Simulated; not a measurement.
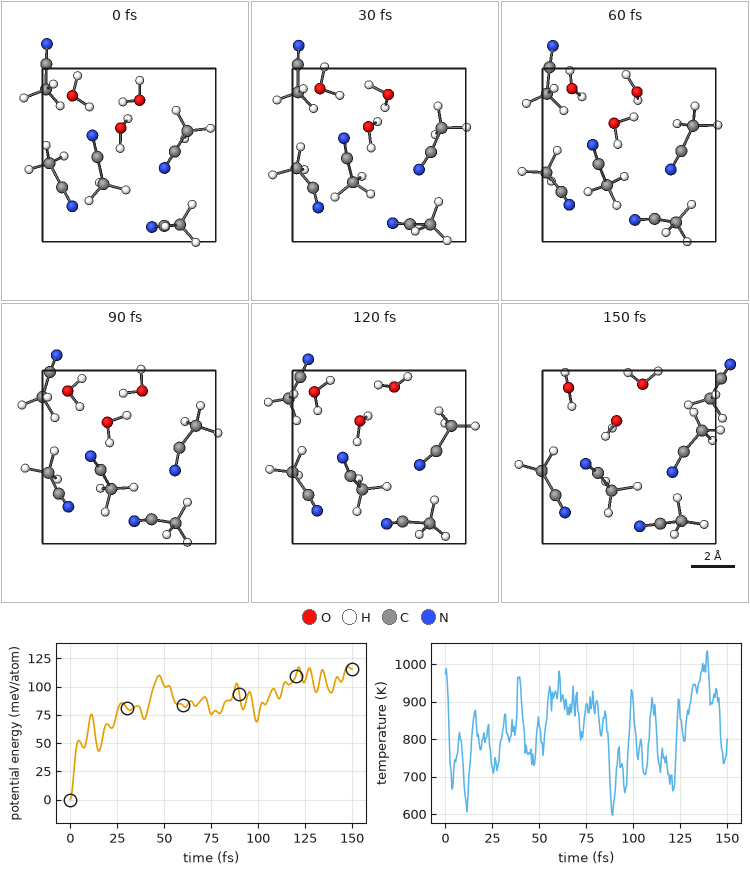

A Born-Oppenheimer molecular dynamics run of a periodic cell with 3 H2O + 5 CH3CN at 0.82 g/cm³, 150 fs long. Frames and the history of the run. Style: ball-and-stick. Shown: the simulation cell, along the a axis. Atoms that leave the cell re-enter on the other side.

The calculation used an electronic-structure code, DFT PBE, scalar-relativistic, plane waves, PAW. Settings: plane-wave cutoff 420 eV; k-point mesh 1 × 1 × 1; Fermi-Dirac smearing 0.05 eV; low-accuracy preset; Langevin thermostat (NVT); set temperature 1000 K; time step 0.5 fs; H given the mass 2.014 u; friction 0.02 per fs.

> What happens in this trajectory?

In the second half of the run the atoms are, in the root-mean-square, this far from where they began (common drift taken out): H 1.03 Å, O 0.87 Å, N 0.76 Å, C 0.55 Å. The heavy atoms stay within a fraction of a molecule's size of their starting places; so short a run doesn't tell a liquid from a solid. The mean temperature in the second half is 822 K (standard deviation 97 K). The potential energy still changes at the end, so equilibrium isn't shown. The potential energy in the second half lies on average 96.5 meV per atom above the first frame.

Limits of the set-up: the program's low-accuracy preset was used; masses were changed (H 2.014 u), which shifts the vibrations; the periodic images lie only 8.1 Å apart, so the values are limited by the cell's size.

The PBE dynamics run behind this (39 atoms in its input) took 10 min of wall time on one thread of Intel Xeon Platinum 8488C (Sapphire Rapids), with a peak memory of 0.59 GiB. Launch command: `dft run input.yaml --threads 1 --pin off --max-ram 3072MiB --backend cpu --events-out ev --progress --plain --runs-dir out`. The host was shared, so the time is rough. The program was a development build.
